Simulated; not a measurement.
## Run report: MgS, band-structure calculation

System: MgS (Fm-3m, 2 atoms in the cell).
Method: DFT, PBEsol, PAW with the program's default frozen-core files, scalar-relativistic, no spin polarisation.

It belongs to a series of runs on one base structure; here: functional pbesol, PAW files. Figures and captions count atoms from 1; the log counts them from 0 in places.

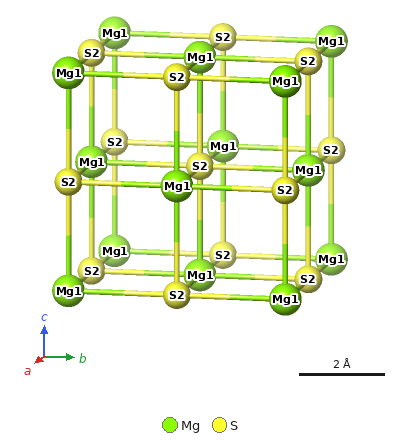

Figure 1. The structure as given in the input (ball-and-stick view of the cell 4 times as large as that of the calculation, set on its symmetry axes, seen slightly off an axis; atoms are numbered from 1 in the order of the input).

### Summary

```json
{"quantity": "outcome", "value": "converged"}
{"quantity": "space group (tolerance 0.01 Å)", "value": "Fm-3m (225)"}
{"quantity": "electrons treated", "value": "16"}
{"quantity": "free energy", "value": "−2799.9118 eV"}
{"quantity": "Fermi energy", "value": "7.525 eV"}
{"quantity": "gap on the k-point mesh", "value": "2.67 eV"}
{"quantity": "pressure", "value": "−2.00 GPa"}
{"quantity": "field gradient V_zz (10²¹ V/m²)", "value": "zero at all sites"}
{"quantity": "largest force (length of the vector)", "value": "under 0.001 eV/Å"}
{"quantity": "hardware", "value": "1 thread of Arm Neoverse V2, 24 GiB of memory available, shared host"}
{"quantity": "wall time", "value": "3.2 s"}
{"quantity": "peak memory", "value": "0.34 GiB"}
```

### The input
```yaml
crystal:
  lattice:
    - [0.0, 2.6144408669, 2.6144408669]
    - [2.6144408669, 0.0, 2.6144408669]
    - [2.6144408669, 2.6144408669, 0.0]
  atoms:
    - { symbol: Mg, position: [0.0, 0.0, 0.0] }
    - { symbol: S, position: [0.5, 0.5, 0.5] }
kpoints:
  mp_grid: { grid: [14, 14, 14] }
  band_path:
    path:
      - [0.0, 0.0, 0.0]
      - [0.5, 0.0, 0.5]
      - [0.625, 0.25, 0.625]
      - [0.375, 0.375, 0.75]
      - [0.0, 0.0, 0.0]
      - [0.5, 0.5, 0.5]
      - [0.5, 0.25, 0.75]
      - [0.5, 0.0, 0.5]
    npoints: 5
scf:
  occupations: { method: fermi_dirac, width: 0.03 }
hamiltonian:
  xc: pbesol
  pseudopotentials: { kind: paw }
output:
  forces: true
  stress: true
  eigenvalues: true
  efg: { contact_densities: true }
```

Launched with:
```bash
dft run input.yaml --threads 1 --pin off --max-ram 2048MiB --backend cpu --events-out ev --progress --plain --runs-dir out
```

### The program's output
```
Engine: dft, aarch64-unknown-linux-gnu
Pseudopotentials: kind: paw
Pseudopotential: Mg, paw, valence charge 10, recommended cutoff 420 eV (normal), Mg.paw
Pseudopotential: S, paw, valence charge 6, recommended cutoff 420 eV (normal), S.paw
Functional definition: PBEsol
  exchange = pbesol_x
  correlation = pbesol_c
Crystal: 2 atoms, lattice volume = 35.741 Å³
Basis set: ecut = 420 eV, 725 PW (Γ), exchange–correlation on 50×50×50 points (8 copies of the dense FFT grid, shifted against one another)
Bands: 12, of which v1, the nominal top of the filled ones, is band 8 counted from 1 (7 counted from 0)
Symmetry: 48 space group operations
Space group: Fm-3m (ITA 225), of the structure as read, at distance tolerance 3.3e-5 Å
k-points: 104 of 2744
Non-local potential: Mg, projectors of the file, l = 0: 3, l = 1: 2, l = 2: 1
Non-local potential: S, projectors of the file, l = 0: 2, l = 1: 2, l = 2: 2
PAW form: soft (Blöchl's): semilocal exchange-correlation on the pseudo side does not see the compensation charge
PAW frozen core: Mg, regenerated for the run's functional, and the local potential with it (the file was generated under x = pbe(κ = 0.804, μ = 0.2195149727645171), c = pbe(β = 0.06672455060314922))
PAW frozen core: S, regenerated for the run's functional, and the local potential with it (the file was generated under x = pbe(κ = 0.804, μ = 0.2195149727645171), c = pbe(β = 0.06672455060314922))
PAW one-centre angular grid: Mg, 110 points (default); XC on 64 Gauss nodes
PAW one-centre angular grid: S, 110 points (default); XC on 64 Gauss nodes
Initial density: superposition of atomic densities (neutral atoms: chi_scale 0, normalization atom), corrected by the library's trained network
Initial wavefunctions: pseudopotential atomic-orbital guess
Functional: x = pbesol(κ = 0.804, μ = 0.12345679012345678), c = pbesol(β = 0.046)
SCF iter   1: F=—  HF=-2799.914700 eV  |F-HF|=—  |Δ(HF+E_count)|=         —  Δρ=3.79e-3  dr2=7.28e-3  ethr=1.77e-3  ⟨swp⟩=6.4  Hψ=7475  notcnv=0
preconditioner: auto → none  [insulator: Δε(μ)=2.607 eV  Ē_g=11.556 eV  σ=0.030 eV  W_gap=1.00  n_scr=8 (ndim 8)  ℏωp=17.6 eV  f_vac=0.000  D(μ)=0.00/eV (n_scr^D=0)  ε∞_Penn≈3.3]
SCF iter   2: F=—  HF=-2799.911809 eV  |F-HF|=—  |Δ(HF+E_count)|=   2.89e-3  Δρ=1.12e-3  dr2=3.04e-4  ethr=4.55e-5  ⟨swp⟩=2.0  Hψ=2857  notcnv=0
SCF iter   3: F=—  HF=-2799.911809 eV  |F-HF|=—  |Δ(HF+E_count)|=   1.80e-7  Δρ=3.76e-4  dr2=2.85e-5  ethr=1.90e-6  ⟨swp⟩=2.2  Hψ=2053  notcnv=0
SCF iter   4: F=—  HF=-2799.911831 eV  |F-HF|=—  |Δ(HF+E_count)|=   2.17e-5  Δρ=4.36e-5  dr2=4.36e-7  ethr=1.78e-7  ⟨swp⟩=1.0  Hψ=1248  notcnv=0
iter 5 did not close the SCF: its close was put off for the readings that it lacked (scf_convergence_deferred on its scf_iter line)
SCF iter   5: F=-2799.911831 eV  HF=-2799.911831 eV  |F-HF|=1.48e-9  |Δ(HF+E_count)|=   2.24e-7  Δρ=4.01e-6  dr2=1.64e-9  ethr=2.73e-9  ⟨swp⟩=2.1  Hψ=1938  notcnv=0
SCF iter   6: F=-2799.911831 eV  HF=-2799.911831 eV  |F-HF|=8.64e-12  |Δ(HF+E_count)|=   1.61e-9  Δρ=2.55e-7  dr2=1.59e-11  ethr=1.02e-11  ⟨swp⟩=2.0  Hψ=3643  notcnv=0
SCF 1 converged in 6 iterations: F = -2799.911831 eV  dr2 = 1.59e-11
  greatest PAW one-centre occupation: 1.000 electrons in one spin orbital (limit 2), on the Mg atom at site 0 (counted from 0), in its partial waves of l = 0
NSCF: frozen V_eff on 36 k-points
SCF converged after 6 iterations
Free energy (F): -2799.911831 eV
Harris-Foulkes:  -2799.911831 eV  (|F-HF|=8.64e-12)
Internal energy: -2799.911831 eV  (E = F + TS)
E sigma→0 (E₀):  -2799.911831 eV
Fermi energy:    7.525375 eV
--- Per-component energies (eV) ---
  E_band       = -333.460350
  E_kinetic    = 184.456882
  E_local      = -1673.026748  (includes V_loc(G=0)·N_el)
  E_nonlocal   = 124.233420
  E_hartree    = 594.804142
  E_xc         = -126.114046
  E_vxc        = -126.315882  (∫ρ·V_xc dr)
  E_paw        = -865.752657  (= ΣΔE_a)
  E_vpaw       = -32.416381  (= ΣTr[D̂ρ^β])
  E_aug_tail   = -0.000001  (compensation charges beyond the density's cutoff)
  E_ewald      = -1038.633636
  E_core_change = 0.120812  (= ΣΔE_core)
  E_smearing   = -0.000000  (= −TS)
  E_closure    = 0.000000  (closes the sum)
  Σ components = -2799.911831   (vs F -2799.911831, Δ=0.00e0)
--- Forces (eV/Å), atoms counted from 1 ---
  atom   1  Mg    -0.00000000    -0.00000000    -0.00000000
  atom   2  S      0.00000000    -0.00000000    -0.00000000
  max |Σ_I F_I| component: 6.13e-30 eV/Å
--- Stress (GPa, compression-positive) ---
       -1.997658      -0.000000      -0.000000
       -0.000000      -1.997658      -0.000000
        0.000000       0.000000      -1.997658
  P = ⅓ Tr σ = -1.9977 GPa (-19.977 kbar)
--- PAW observables at the nuclei: V_zz in 10²¹ V/m², potentials from the cell's mean, atoms counted from 1 ---
  atom   1  Mg V_zz =    -0.000000   η = 0.0000   by run symmetry: forbidden
            electrostatic potential = -1100.506627 V   contact ρ = 7762.081989 e/Å³
  atom   2  S  V_zz =    +0.000000   η = 0.0000   by run symmetry: forbidden
            electrostatic potential = -1633.075018 V   contact ρ = 19697.169584 e/Å³
--- Band table (eV; the first three rows and the last of 104) ---
  k-point 0: bands = ["-68.1866", "-35.1265", "-35.1265", "-35.1265", "-6.4321", "6.1650", "6.1650", "6.1650", "9.6459", "13.9875", "13.9875", "13.9875"]
  k-point 1: bands = ["-68.1866", "-35.1268", "-35.1266", "-35.1266", "-6.3824", "5.7562", "6.1306", "6.1306", "9.9892", "13.8223", "14.0894", "14.0894"]
  k-point 2: bands = ["-68.1866", "-35.1277", "-35.1267", "-35.1267", "-6.2377", "4.8615", "6.0381", "6.0381", "10.6074", "13.6364", "14.2545", "14.2545"]
  k-point 103: bands = ["-68.1862", "-35.1309", "-35.1302", "-35.1290", "-4.7361", "2.7090", "3.2197", "3.8434", "11.1045", "13.1954", "14.3144", "14.7353"]
```

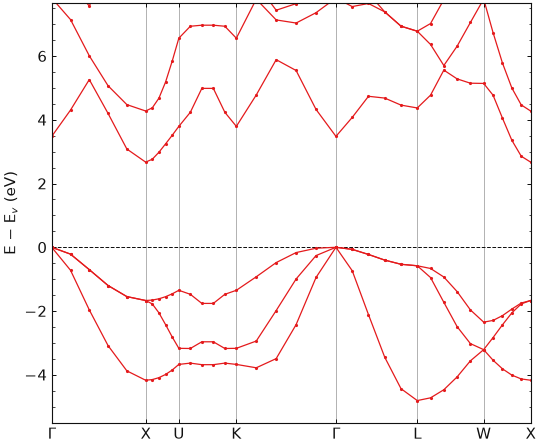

Figure 2. Band structure along Γ–X–U–K–Γ–L–W–X, with energies from the valence-band top. There is a gap of 2.67 eV on this path, indirect, from Γ to X.
